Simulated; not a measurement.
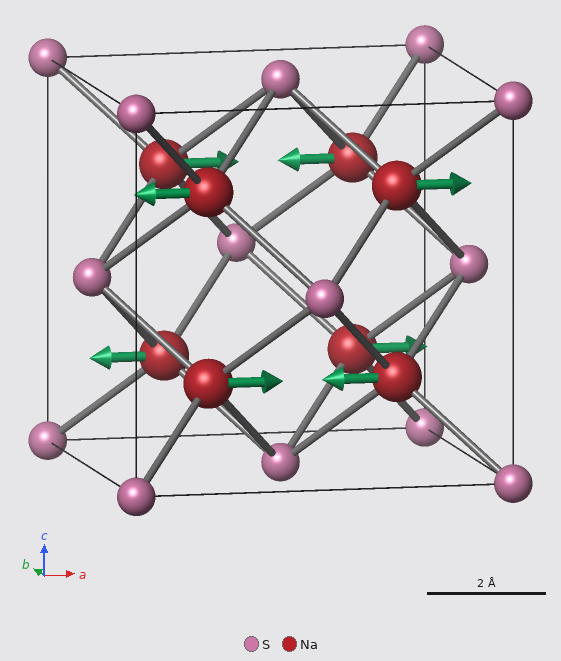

One vibrational mode of a crystal of Na₂S (a generated structure) at a fixed volume at the zone centre. The green arrows give the relative displacements of the atoms. Style: ball-and-stick. Shown: the conventional cell (4 times the calculation's cell), slightly off an axis. Lengths and directions refer to the drawn axes.

Level of theory: DFT PBEsol, scalar-relativistic, plane waves, PAW. (plane-wave cutoff 420 eV; k-point mesh 8 × 8 × 8; occupations fixed; no spin polarisation)

Frequencies are those without the non-analytic (LO–TO) term.

Give the symmetry, activity and frequency of this mode.

This is the T₂g mode (triply degenerate; one member of the set is drawn) at 22.1 meV, the lowest optical level, Raman-active by symmetry. The S atoms stay at rest; atoms of one kind move against one another, with no net shift of their sublattice.

Run time: the PBEsol phonon run behind this took 2.5 min on one thread of Arm Neoverse N1, with a peak memory of 0.62 GiB. The host was shared with other jobs. The program was a development build.
